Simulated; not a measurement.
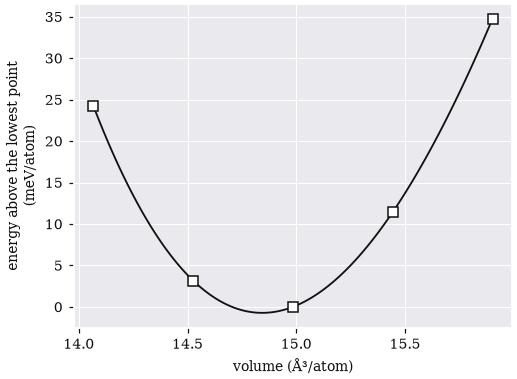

The picture above shows the energy above the lowest point against volume for Pd, space group Fm-3m (No. 225) (one of a set of cubic test structures, which need not be the stable phase).

Computed with a development build: equation of state of a cubic crystal from periodic Kohn-Sham density functional theory without spin, third-order Birch-Murnaghan fit to the free energies; pressure corrected for the finite basis. Level: HSE06.

```csv
setting,value
structure type,fcc
atoms in cell,1
space group number,225
lattice centring,face-centred primitive
k mesh,6×6×6
occupation method,Fermi–Dirac
occupation width,0.1 eV
wave cutoff,700 eV
datasets,hard PAW
density tolerance,1e-10 eV
bands,13
density cutoff ratio,4
search for lower states,default
exchange singularity,regularized
```

Q: Give the fitted equation-of-state parameters.

A: A third-order Birch–Murnaghan fit gives V0 = 14.84 Å³/atom, B0 = 175 GPa and B′ = 5.6.

Limits of the calculation: coarse k-mesh, values are not converged in k; no spin polarisation, a magnetic state may lie lower; pseudopotentials made with PBE, not this functional.
